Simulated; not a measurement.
Read the following structure.

```yaml
crystal:
  lattice:
    - [3.28048, 0.00000, 0.00000]
    - [0.00000, 7.33538, 0.00000]
    - [0.00000, 0.00000, 24.53600]
  atoms:
    - { symbol: Ta, position: [0.50000, 0.70000, 0.30567] }
    - { symbol: Ta, position: [0.00000, 0.40000, 0.33557] }
    - { symbol: Ta, position: [0.50000, 0.10000, 0.36547] }
    - { symbol: Ta, position: [0.00000, 0.80000, 0.39536] }
    - { symbol: Ta, position: [0.50000, 0.50000, 0.42526] }
    - { symbol: Ta, position: [0.00000, 0.20000, 0.45516] }
    - { symbol: Ta, position: [0.50000, 0.90000, 0.48505] }
    - { symbol: Ta, position: [0.00000, 0.60000, 0.51495] }
    - { symbol: Ta, position: [0.50000, 0.30000, 0.54484] }
    - { symbol: Ta, position: [0.00000, 0.00000, 0.57474] }
    - { symbol: Ta, position: [0.50000, 0.70000, 0.60464] }
    - { symbol: Ta, position: [0.00000, 0.40000, 0.63453] }
    - { symbol: Ta, position: [0.50000, 0.10000, 0.66443] }
    - { symbol: Ta, position: [0.00000, 0.80000, 0.69433] }
```

Work out the structure from the coordinates.

Answer. The element is tantalum. The cell holds 14 atoms. By contacts within bonding range, the coordination numbers are Ta 4 to 8 (mean 6.9). Some metal-metal contacts may not be counted. The contacts within bonding distance build Ta layers parallel to (001).

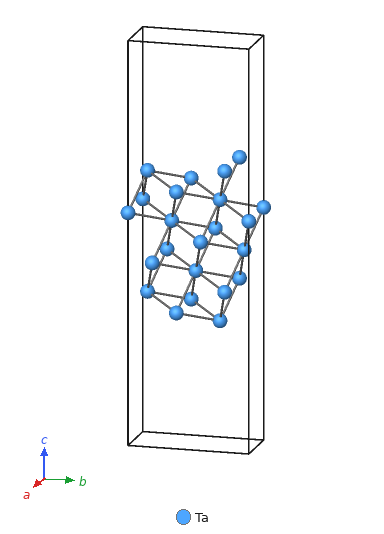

The image is a ball-and-stick drawing of a crystal, viewed slightly off an axis. Lines trace the edges of the simulation cell. Colours: tantalum blue.

The model was built from the standard structure of this element; a slab was cut from it. Earlier steps of the study, as a rule a relaxation of our own, may have changed the cell and positions, so they can lie some per cent off the listed ones. It went into a calculation with the program.

At this level of theory the run's own cell isn't at rest (force components up to 2.0 eV/Å), so its distances can differ from those at equilibrium, the more so the softer the solid.

A run of the PBEsol single point behind this (14 atoms in its input) took 18 s (wall time) on 8 threads of Arm Neoverse V2, with a peak memory of 2.7 GiB. The command was `dft run input.yaml --threads 8 --pin off --max-ram 15360MiB --backend cpu --events-out ev --progress --plain --runs-dir out`. The host was shared with other jobs. The program was a development build.
